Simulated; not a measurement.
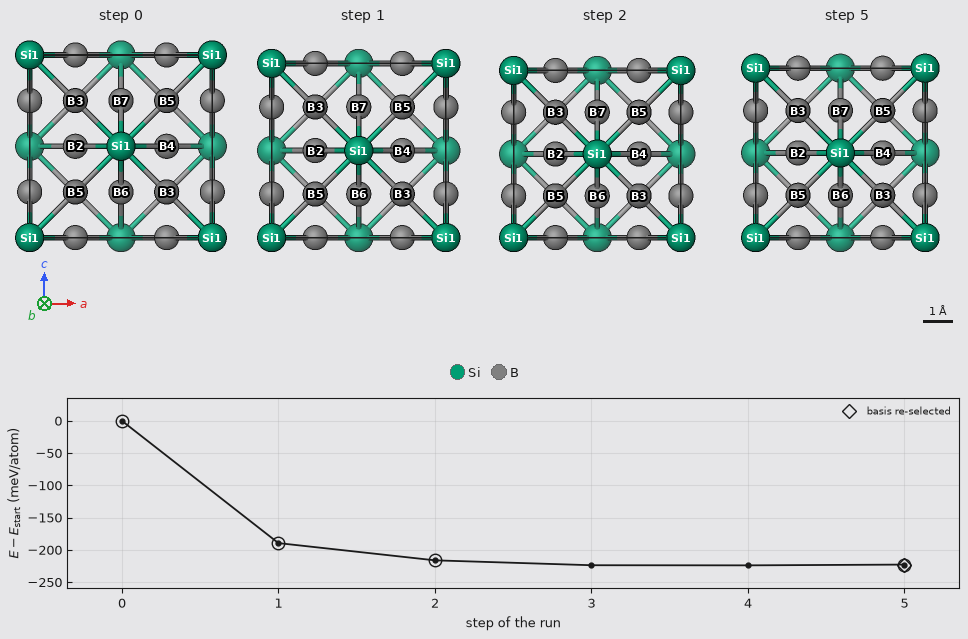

Frames of a relaxation of a crystal of SiB₆ (a generated structure, set up in Fm-3m) (coarse preliminary run), marked on the history of the run. Style: ball-and-stick. Shown: the conventional cell (4 times the calculation's cell), along the b axis. Lengths and directions refer to the drawn axes.

Computed with DFT PBE, scalar-relativistic, plane waves, PAW. (plane-wave cutoff 420 eV; k-point mesh 6 × 6 × 6; occupations gaussian; smearing width 0.1 eV; no spin polarisation; cell and atoms relaxed; force threshold 0.04 eV/Å; at most 70 steps)

### Describe the path.

After 4 accepted moves (5 points after the start) the energy has fallen by 223 meV per atom. All forces vanish by symmetry, so only the cell relaxes. Pressure: −31.27 GPa at the start and −0.29 GPa at the end. At 1 point the geometry stayed and the basis and grid were re-selected for the new cell (energy shift of 1.2 meV per atom at most each time). No atom moves by more than 0.005 Å relative to the cell. Cell: a = b = c 6.363 → 5.902 Å (−7.2 %). Volume −20.2 %. Some distances before and after: Si1–B2 2.250 → 2.087 Å. The space group stays Fm-3m (No. 225). Cost: 6.5 s on 1 thread of Arm Neoverse V2, on a shared host, peak memory 0.31 GiB. Energy changes below include the shifts from bases selected anew. From step 0 to 1: volume −13.2 %, energy −189 meV per atom. From step 1 to 2: volume −11.6 %, energy −26.7 meV per atom. From step 2 to 5: volume +4.1 %, energy −6.6 meV per atom.

```csv
step,"E − E(0), meV/atom","pressure, GPa","volume, Å³/atom",note
0,0.00,-31.27,9.201,
1,-189.36,-15.62,7.982,
2,-216.06,9.51,7.054,
3,-223.64,-1.08,7.379,
4,-223.83,-0.01,7.342,
5,-222.65,-0.29,7.342,"same geometry, new basis"
```
